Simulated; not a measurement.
# Run report: GdN, single-point calculation (part 1 of 2)

System: GdN (Fm-3m, 2 atoms in the cell).
Method: DFT, PBE, plane waves, PAW, spin-orbit coupling.

The structure was built on a prototype by a generator; it need not be a known phase. Figures and captions count atoms from 1; the log counts them from 0 in places.

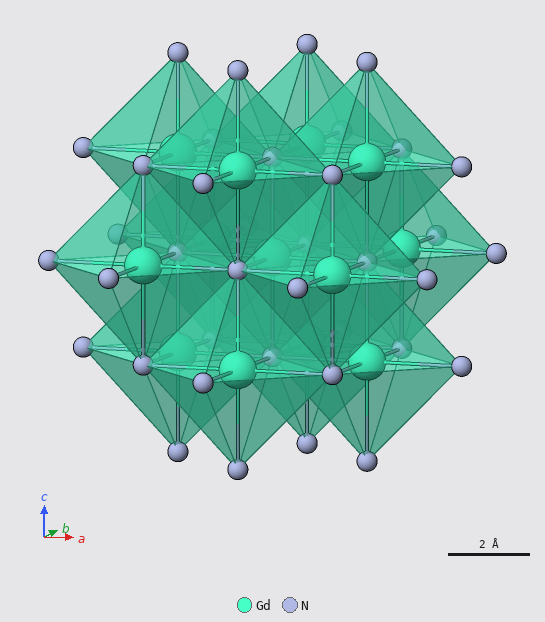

The structure (polyhedral view of the cell 4 times as large as that of the calculation, set on its symmetry axes, seen slightly off an axis; polyhedra are completed across the faces of the cell).

## Key numbers

```csv
quantity,value
outcome,converged
space group (tolerance 0.01 Å),Fm-3m (225)
electrons treated,23
free energy,−9729.4844 eV
Fermi energy,14.636 eV
net moment of the cell,6.95 μB
integrated absolute moment,7.14 μB
pressure,0.00 GPa
largest force (length of the vector),under 0.001 eV/Å
hardware,"4 threads of Intel Xeon (Sapphire Rapids), 64 GiB of memory available, shared host"
wall time,22 s (CPU time 84 s)
peak memory,0.78 GiB
```

## Notes

Settings noted for this run: scf.occupations.method = "cold", scf.occupations.width = 0.05. The program warns: the SCF threshold is looser than advised for the printed stress.

## The input
```yaml
crystal:
  lattice:
    - [0.0, 2.490746794, 2.490746794]
    - [2.490746794, 0.0, 2.490746794]
    - [2.490746794, 2.490746794, 0.0]
  atoms:
    - { symbol: Gd, position: [0.5, 0.5, 0.5], spin: 7.0, spin_axis: [0.0, 0.0, 1.0] }
    - { symbol: "N", position: [0.0, 0.0, 0.0] }
basis:
  ecutwfc: 420
  ecutrho_ratio: 4
kpoints:
  mp_grid: { grid: [12, 12, 12] }
hamiltonian:
  xc: pbe
scf:
  occupations: { method: cold, width: 0.05 }
output:
  forces: true
  stress: true
  write_density: true
  write_potential: true
  elf: true
  volumetric_format: npy
magnetization:
  noncollinear: true
  spin_orbit: true
```

Launch command:
```bash
dft run input.yaml --threads 4 --pin off --max-ram 8192MiB --backend cpu --events-out ev --progress --plain --runs-dir out
```

## The program's output
```
Warning: output.stress: scf.convergence.dr2_threshold = 1e-7 eV (the SCF's general default) is looser than the 2e-10 eV advised for a printed stress (1e-10 eV for each atom of the cell: 2). What an SCF threshold leaves in a stress goes as its square root, and in the free energy as the threshold itself, and one threshold admits the most on a small cell: of the crystals measured, under no hybrid functional and no lock of the moments, on runs that ended without the residual-converged pass, on stresses that held no estimate of that error, the worst erred by over 100 MPa in a component at 1e-7 eV an atom and by under 5 at 1e-10. Set scf.convergence.dr2_threshold to 2e-10 eV or tighter. The threshold is an SCF's pass mark: one that does not reach it within its budget of iterations ends unconverged, or closes short of it on a stop that the run arms, and scf.convergence.dr2_threshold's page says what that costs each kind of run
band count auto-derived: 36, from the close of a first SCF at 32 (N_el = 23.0; filled up to band 23; 32 by the electrons, moments and atoms)
Engine: dft, x86_64-unknown-linux-gnu
Pseudopotentials: kind: paw_fr
Pseudopotential: Gd, paw_fr, valence charge 18, recommended cutoff 420 eV (normal), Gd.paw#standard-fr
Pseudopotential: N, paw_fr, valence charge 5, recommended cutoff 420 eV (normal), N.paw#standard-fr
Functional definition: PBE
  parameter kappa = 0.804
  parameter beta = 0.06672455060314922
  exchange = pbe_x(kappa = kappa, mu = beta*pi^2/3)
  correlation = pbe_c(beta = beta)
Crystal: 2 atoms, lattice volume = 30.904 Å³
Basis set: ecut = 420 eV, 609 PW (Γ), exchange–correlation on 48×48×48 points (8 copies of the dense FFT grid, shifted against one another)
Bands: 32, of which v1, the nominal top of the filled ones, is band 23 counted from 1 (22 counted from 0)
Symmetry: 8 space group operations + 8 with time reversal
Magnetic group: BNS 139.537 (UNI 1197), of the structure as read, at distance tolerance 3.1e-5 Å
k-points: 163 of 1728 (time reversal used)
Projection manifold: j_resolved (fully-relativistic pseudo-atomic orbitals)
Non-local potential: Gd, projectors of the file, l = 0: 3, l = 1: 4, l = 2: 4, l = 3: 6
Non-local potential: N, projectors of the file, l = 0: 2, l = 1: 4, l = 2: 2
PAW form: soft (Blöchl's): semilocal exchange-correlation on the pseudo side does not see the compensation charge
PAW one-centre angular grid: Gd, 590 points (default); XC on 64 Gauss nodes
PAW one-centre angular grid: N, 110 points (default); XC on 64 Gauss nodes
Initial density: superposition of atomic densities (chi_scale 0.1, normalization cell, long waves kept (reshape's long-wave potential 0.00 eV rms))
Starting moments: Σ|m| = 7 μB on 1 of 2 sites
Initial wavefunctions: pseudopotential atomic-orbital guess
Functional: x = pbe(κ = 0.804, μ = 0.2195149727645171), c = pbe(β = 0.06672455060314922)
SCF iter   1: F=—  HF=-9726.482686 eV  |F-HF|=—  |Δ(HF+E_count)|=         —  Δρ=5.13e-1  dr2=1.03e0  dr2_m=1.86e1  ethr=3.10e-3  |M|=6.88e0 ∫|m|=7.22e0 μB  |m|>n=0.0e0 m-floor=0.0e0 τ_xc=0.0e0 mc-row=0.0e0  β_m=1.00  ⟨swp⟩=5.8  Hψ=24632  notcnv=0
preconditioner: auto → Kerker (q_TF=auto, 2.597 Å⁻¹)  [metal: Δε(μ)=0.009 eV  Ē_g=10.061 eV  σ=0.050 eV  W_gap=0.13  n_scr=14 (ndim 8)  ℏωp=30.6 eV  f_vac=0.000  D(μ)=0.12/eV (n_scr^D=0)]
spin=Noncollinear: Kerker preconditioning applied to the charge; magnetization (m_x, m_y, m_z) channels mix plain (no charge-response kernel on spin).
SCF iter   2: F=—  HF=-9723.335647 eV  |F-HF|=—  |Δ(HF+E_count)|=    3.15e0  S|Δr|=    0.00e0  Δρ=4.57e-2  dr2=2.64e-1  dr2_m=1.49e-1  ethr=3.10e-3  |M|=6.90e0 ∫|m|=7.11e0 μB  |m|>n=7.2e-5 m-floor=7.2e-5 τ_xc=8.6e-4 mc-row=7.2e-5  β_m=1.00  ⟨swp⟩=2.7  Hψ=11762  notcnv=0  defer=261
SCF iter   3: F=—  HF=-9726.151990 eV  |F-HF|=—  |Δ(HF+E_count)|=    2.82e0  S|Δr|=    0.00e0  Δρ=2.34e-2  dr2=1.08e-1  dr2_m=2.45e-3  ethr=1.15e-3  |M|=6.92e0 ∫|m|=7.09e0 μB  |m|>n=0.0e0 m-floor=0.0e0 τ_xc=1.0e-3 mc-row=0.0e0  β_m=1.00  ⟨swp⟩=3.0  Hψ=12034  notcnv=0  defer=259
SCF iter   4: F=—  HF=-9727.885517 eV  |F-HF|=—  |Δ(HF+E_count)|=    1.73e0  S|Δr|=    0.00e0  Δρ=6.40e-3  dr2=6.71e-3  dr2_m=8.27e-4  ethr=4.70e-4  |M|=6.93e0 ∫|m|=7.11e0 μB  |m|>n=0.0e0 m-floor=0.0e0 τ_xc=1.1e-3 mc-row=0.0e0  β_m=1.00  ⟨swp⟩=3.7  Hψ=11501  notcnv=0  defer=262
SCF iter   5: F=—  HF=-9728.697889 eV  |F-HF|=—  |Δ(HF+E_count)|=   8.12e-1  S|Δr|=    0.00e0  Δρ=5.33e-3  dr2=3.12e-3  dr2_m=3.36e-4  ethr=2.92e-5  |M|=6.94e0 ∫|m|=7.12e0 μB  |m|>n=0.0e0 m-floor=0.0e0 τ_xc=9.5e-4 mc-row=0.0e0  β_m=1.00  ⟨swp⟩=2.1  Hψ=10006  notcnv=0  defer=262
SCF iter   6: F=—  HF=-9729.103759 eV  |F-HF|=—  |Δ(HF+E_count)|=   4.06e-1  S|Δr|=    0.00e0  Δρ=4.82e-3  dr2=3.62e-3  dr2_m=5.77e-4  ethr=1.36e-5  |M|=6.94e0 ∫|m|=7.12e0 μB  |m|>n=0.0e0 m-floor=0.0e0 τ_xc=8.8e-4 mc-row=0.0e0  β_m=1.00  ⟨swp⟩=3.0  Hψ=12297  notcnv=0  defer=257
SCF iter   7: F=—  HF=-9729.294492 eV  |F-HF|=—  |Δ(HF+E_count)|=   1.91e-1  S|Δr|=    0.00e0  Δρ=1.58e-3  dr2=1.84e-4  dr2_m=1.77e-4  ethr=1.36e-5  |M|=6.94e0 ∫|m|=7.13e0 μB  |m|>n=0.0e0 m-floor=0.0e0 τ_xc=8.4e-4 mc-row=0.0e0  β_m=1.00  ⟨swp⟩=3.0  Hψ=11063  notcnv=0  defer=257
SCF iter   8: F=—  HF=-9729.387461 eV  |F-HF|=—  |Δ(HF+E_count)|=   9.30e-2  S|Δr|=    0.00e0  Δρ=4.98e-4  dr2=1.29e-5  dr2_m=1.79e-5  ethr=8.00e-7  |M|=6.94e0 ∫|m|=7.13e0 μB  |m|>n=0.0e0 m-floor=0.0e0 τ_xc=8.1e-4 mc-row=0.0e0  β_m=1.00  ⟨swp⟩=2.4  Hψ=10052  notcnv=0  defer=257
SCF iter   9: F=—  HF=-9729.435593 eV  |F-HF|=—  |Δ(HF+E_count)|=   4.81e-2  S|Δr|=    0.00e0  Δρ=3.74e-4  dr2=2.99e-5  dr2_m=9.46e-6  ethr=5.61e-8  |M|=6.95e0 ∫|m|=7.14e0 μB  |m|>n=0.0e0 m-floor=0.0e0 τ_xc=7.9e-4 mc-row=0.0e0  β_m=0.30  ⟨swp⟩=3.1  Hψ=13285  notcnv=0  defer=257
Mixer restart at iter 9: flushing history
spin-set hold released at iteration 9 (site moments contracting): the magnetisation degrees of freedom join the quasi-Newton model from the next iteration; the mixer history was flushed
SCF iter  10: F=—  HF=-9729.459838 eV  |F-HF|=—  |Δ(HF+E_count)|=   2.42e-2  S|Δr|=    0.00e0  Δρ=4.10e-4  dr2=1.61e-5  dr2_m=1.29e-5  ethr=5.61e-8  |M|=6.95e0 ∫|m|=7.14e0 μB  |m|>n=0.0e0 m-floor=0.0e0 τ_xc=7.7e-4 mc-row=0.0e0  β_m=0.65  ⟨swp⟩=3.3  Hψ=12493  notcnv=0  defer=257
SCF iter  11: F=—  HF=-9729.484429 eV  |F-HF|=—  |Δ(HF+E_count)|=   2.46e-2  S|Δr|=    0.00e0  Δρ=7.43e-4  dr2=1.50e-4  dr2_m=1.25e-5  ethr=5.61e-8  |M|=6.95e0 ∫|m|=7.14e0 μB  |m|>n=0.0e0 m-floor=0.0e0 τ_xc=7.1e-4 mc-row=0.0e0  β_m=0.62  ⟨swp⟩=3.0  Hψ=14145  notcnv=0  defer=257
SCF iter  12: F=—  HF=-9729.484390 eV  |F-HF|=—  |Δ(HF+E_count)|=   3.93e-5  S|Δr|=    0.00e0  Δρ=1.79e-4  dr2=8.30e-6  dr2_m=1.42e-6  ethr=5.61e-8  |M|=6.95e0 ∫|m|=7.14e0 μB  |m|>n=0.0e0 m-floor=0.0e0 τ_xc=7.1e-4 mc-row=0.0e0  β_m=0.61  ⟨swp⟩=3.0  Hψ=10989  notcnv=0  defer=257
SCF iter  13: F=—  HF=-9729.484361 eV  |F-HF|=—  |Δ(HF+E_count)|=   2.86e-5  S|Δr|=    0.00e0  Δρ=8.18e-5  dr2=2.59e-6  dr2_m=4.62e-7  ethr=3.61e-8  |M|=6.95e0 ∫|m|=7.14e0 μB  |m|>n=0.0e0 m-floor=0.0e0 τ_xc=7.1e-4 mc-row=0.0e0  β_m=0.75  ⟨swp⟩=2.0  Hψ=8506  notcnv=0  defer=257
SCF iter  14: F=—  HF=-9729.484360 eV  |F-HF|=—  |Δ(HF+E_count)|=   8.46e-7  S|Δr|=    0.00e0  Δρ=6.68e-5  dr2=1.37e-6  dr2_m=1.25e-7  ethr=1.12e-8  |M|=6.95e0 ∫|m|=7.14e0 μB  |m|>n=0.0e0 m-floor=0.0e0 τ_xc=7.1e-4 mc-row=0.0e0  β_m=0.68  ⟨swp⟩=2.0  Hψ=8554  notcnv=0  defer=257
SCF iter  15: F=-9729.484360 eV  HF=-9729.484360 eV  |F-HF|=3.02e-8  |Δ(HF+E_count)|=   2.46e-7  S|Δr|=    0.00e0  Δρ=1.66e-5  dr2=9.01e-8  dr2_m=1.48e-8  ethr=4.35e-10  |M|=6.95e0 ∫|m|=7.14e0 μB  |m|>n=0.0e0 m-floor=0.0e0 τ_xc=7.1e-4 mc-row=0.0e0  ⟨swp⟩=11.8  Hψ=27881  notcnv=0
SCF 1, on 32 bands, converged in 15 iterations: F = -9729.484360 eV; the run's SCF on all bands comes behind
  greatest PAW one-centre occupation: 0.988 electrons in one spin orbital (limit 2), on the Gd atom at site 0 (counted from 0), in its partial waves of l = 0
The result of the SCF on 32 bands, without a stress, told ahead of the SCF on all bands, whose result is the run's:
SCF converged after 15 iterations
Stability not checked: this state was not tested for a lower state beside it, because cold or Methfessel-Paxton smearing, or corrected tetrahedra, fill the levels in a way that the test cannot read (fill_not_monotonic; see scf.lower_state_search)
Magnetization: |M| = 6.9483 μB,  M = (+0.0000, +0.0000, +6.9483) μB
Absolute magnetization: 7.1443 μB (∫|m|, with the PAW one-centre terms)
  site 0: m = (+0.0000, +0.0000, +6.8116) μB, |m| = 6.8116 μB  (R = 1.03 Å)
  site 1: m = (+0.0000, +0.0000, -0.0955) μB, |m| = 0.0955 μB  (R = 1.03 Å)
Free energy (F): -9729.484360 eV
Harris-Foulkes:  -9729.484360 eV  (|F-HF|=3.02e-8)
Internal energy: -9729.484325 eV  (E = F + TS)
E sigma→0 (E₀):  -9729.484348 eV
Entropy (-TS):   -0.000035 eV (-0.017 meV/atom)
Fermi energy:    14.635592 eV
Step filling:    the computed levels leave a gap of 0.0061 eV = 0.1 smearing widths at the electron count; against every level under it full and every level over it empty, smearing changes F+E_penalty+E_count by -0.056 meV and its σ→0 estimate by -0.045 meV
--- Per-component energies (eV) ---
  E_band       = 71.135979
  E_kinetic    = 536.120234
  E_local      = -1897.545599  (includes V_loc(G=0)·N_el)
  E_nonlocal   = 330.603525
  E_hartree    = 777.661507
  E_xc         = -295.818829
  E_vxc        = -332.597157  (∫ρ·V_xc dr)
  E_paw        = -6584.332722  (= ΣΔE_a)
  E_vpaw       = -120.777219  (= ΣTr[D̂ρ^β])
  E_aug_tail   = 0.000092  (compensation charges beyond the density's cutoff)
  E_ewald      = -2596.172534
  E_smearing   = -0.000035  (= −TS)
  E_closure    = 0.000000  (closes the sum)
  Σ components = -9729.484360   (vs F -9729.484360, Δ=0.00e0)
--- Forces (eV/Å), atoms counted from 1 ---
  atom   1  Gd     0.00000000     0.00000000    -0.00000000
  atom   2  N      0.00000000     0.00000000    -0.00000000
  max |Σ_I F_I| component: 8.72e-19 eV/Å
--- Band table (eV; the first three rows and the last of 163) ---
  k-point 0: bands = ["-29.0911", "-26.0849", "-8.7618", "-8.0254", "-4.8673", "-3.8267", "-3.1984", "-2.6872", "1.4978", "1.5139", "10.9221", "11.1127", "11.1658", "11.1865", "11.5618", "11.6831", "11.7036", "13.6590", "13.6833", "13.7042", "14.8405", "14.8416", "14.8518", "16.2355", "16.7298", "16.8507", "16.9028", "16.9832", "17.0329", "17.0950", "17.3950", "17.4647"]
  k-point 1: bands = ["-29.0849", "-26.0768", "-8.7854", "-8.0511", "-4.9113", "-3.8791", "-3.2592", "-2.7456", "1.6273", "1.6754", "10.9200", "11.1088", "11.1645", "11.1891", "11.5539", "11.6782", "11.6956", "13.3854", "13.5368", "13.5610", "14.3307", "14.5333", "14.5399", "16.2070", "16.6761", "16.7939", "16.8736", "17.1312", "17.1795", "17.2243", "17.2776", "17.2848"]
  k-point 2: bands = ["-29.0678", "-26.0546", "-8.8521", "-8.1212", "-5.0286", "-4.0269", "-3.4253", "-2.8478", "1.9680", "2.0811", "10.9027", "11.0901", "11.1769", "11.1990", "11.5328", "11.6582", "11.6842", "12.6823", "13.1920", "13.2159", "13.3792", "13.8734", "13.8976", "16.1602", "16.5665", "16.6728", "16.8515", "16.9727", "17.0701", "17.2403", "17.3807", "17.7301"]
  k-point 162: bands = ["-28.9670", "-25.9235", "-9.0881", "-8.5880", "-5.2723", "-4.5409", "-4.2840", "-3.1845", "1.7781", "1.8668", "10.9796", "11.2364", "11.3498", "11.4723", "11.5493", "11.5859", "11.6796", "12.9997", "13.3812", "13.7396", "13.8295", "14.0704", "14.3859", "14.4654", "14.8007", "16.4432", "16.5916", "16.6404", "16.7888", "16.8687", "16.9674", "17.5032"]
Bands: 36, of which v1, the nominal top of the filled ones, is band 23 counted from 1 (22 counted from 0)
Projection manifold: j_resolved (fully-relativistic pseudo-atomic orbitals)
Initial density: handed on by an earlier stage of this run
Starting moments: Σ|m| = 7 μB on 1 of 2 sites; this step starts from the density that it was given
iter 1 solved again at ethr=2.03e-8 eV; its pass at ethr=3.10e-3 eV (dr2=4.67e-6 eV) is discarded
SCF iter   1: F=—  HF=-9729.484360 eV  |F-HF|=—  |Δ(HF+E_count)|=         —  Δρ=1.67e-5  dr2=9.14e-8  dr2_m=1.50e-8  ethr=2.03e-8  |M|=6.95e0 ∫|m|=7.14e0 μB  |m|>n=0.0e0 m-floor=0.0e0 τ_xc=7.1e-4 mc-row=0.0e0  β_m=0.30  ⟨swp⟩=4.0  Hψ=47267  notcnv=0
preconditioner: auto → Kerker (q_TF=auto, 2.597 Å⁻¹)  [metal: Δε(μ)=0.011 eV  Ē_g=11.985 eV  σ=0.050 eV  W_gap=0.15  n_scr=14 (ndim 8)  ℏωp=30.6 eV  f_vac=0.000  D(μ)=0.10/eV (n_scr^D=0)]
spin=Noncollinear: Kerker preconditioning applied to the charge; magnetization (m_x, m_y, m_z) channels mix plain (no charge-response kernel on spin).
SCF iter   2: F=-9729.484360 eV  HF=-9729.484360 eV  |F-HF|=2.98e-8  |Δ(HF+E_count)|=   1.53e-8  S|Δr|=    0.00e0  Δρ=1.40e-5  dr2=5.37e-8  dr2_m=8.39e-9  ethr=3.97e-10  |M|=6.95e0 ∫|m|=7.14e0 μB  |m|>n=0.0e0 m-floor=0.0e0 τ_xc=7.1e-4 mc-row=0.0e0  ⟨swp⟩=12.0  Hψ=40845  notcnv=0
SCF 2 converged in 2 iterations: F = -9729.484360 eV  dr2 = 5.37e-8
```

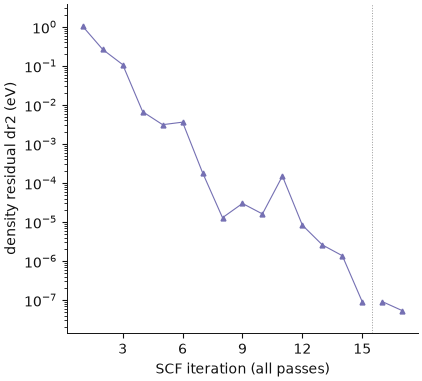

Convergence of the self-consistent field: density residual dr2 against the SCF iteration. The dotted line parts a first SCF on fewer bands from the closing SCF on all bands, which starts from the first one's density. The passes take 15 and 2 iterations.
